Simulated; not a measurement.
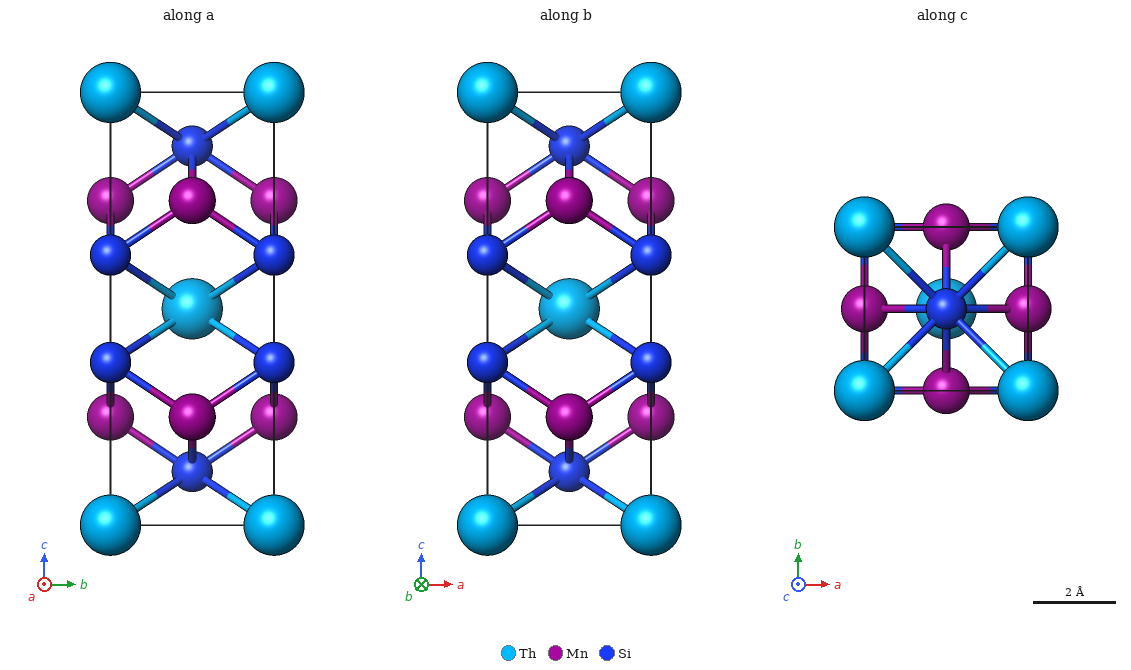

Ball-and-stick model, viewed along the a axis, along the b axis and along the c axis. The lines enclose the conventional unit cell; boundary atoms appear with their images.

Cell constants: a = 4.037 Å, b = 4.037 Å, c = 10.681 Å, α = 90.00°, β = 90.00°, γ = 90.00°.

The composition is ThMn₂Si₂.

**What are the crystal system and the lattice centring?**

Body-centred tetragonal.

**Space group?**

I4/mmm (No. 139), with Th on 2a, Mn on 4d and Si on 4e.

**What is the name of this structure type?**

ThCr₂Si₂ type.

The initial geometry was a structure type known for this compound. It was relaxed with the program, DFT PBE, scalar-relativistic, plane waves, PAW under a constraint or pressure on the cell, so some stress remains.

At this level of theory the cell isn't at rest (stretched, at -6 GPa), so its distances can differ from those at equilibrium, the more so the softer the solid.

Time and hardware: the PBE fixed-volume relaxation behind this (5 atoms in its input) took 14 s of wall time on 4 threads of Arm Neoverse V2, with a peak memory of 0.54 GiB. The host was shared, so the time is rough. The program was a development build.
